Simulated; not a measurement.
System: Mo.

Calculation: a formula put on the sites of a structure type, uncorrected energy per atom over the elements' standard states (H N O F Cl as gases), plane-wave PAW DFT, cell and atoms relaxed at 0 K and 0 GPa, spin start parallel or as listed, metals to 4 meV/atom. Level: PBE, no spin polarisation.

wave cutoff 420 eV.

The names give the starting types; a cell can relax into another structure.

What does the calculation give for the energy above the element's standard state of each starting structure type? The cases: black phosphorus type; iodine type; C type; F type.

The same space group, volume and energy are reached by F type and iodine type (No. 229). The lowest are F type and iodine type, which are equal within what the calculation resolves; the next, black phosphorus type, is 0.538 eV/atom higher. In rising order: F type (0.002), iodine type (0.003), black phosphorus type (0.540), C type (0.714), in eV/atom. The volume per atom, in Å³, is 16.47 for black phosphorus type, 15.78 for iodine type, 16.43 for C type and 15.79 for F type. The final space group number is 69 for black phosphorus type, 229 for iodine type, 194 for C type and 229 for F type.

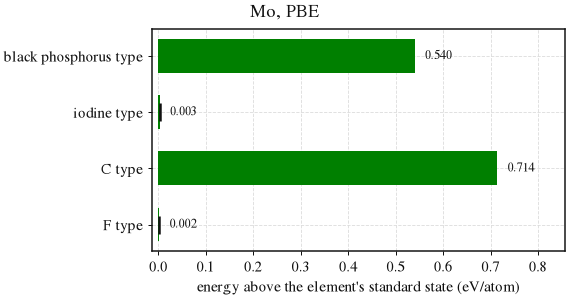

Run times: 4 timed runs behind this (PBE cell relaxation) needed 6.4 s to 3 min of wall time each, on one thread (processor not recorded). The program was a development build.
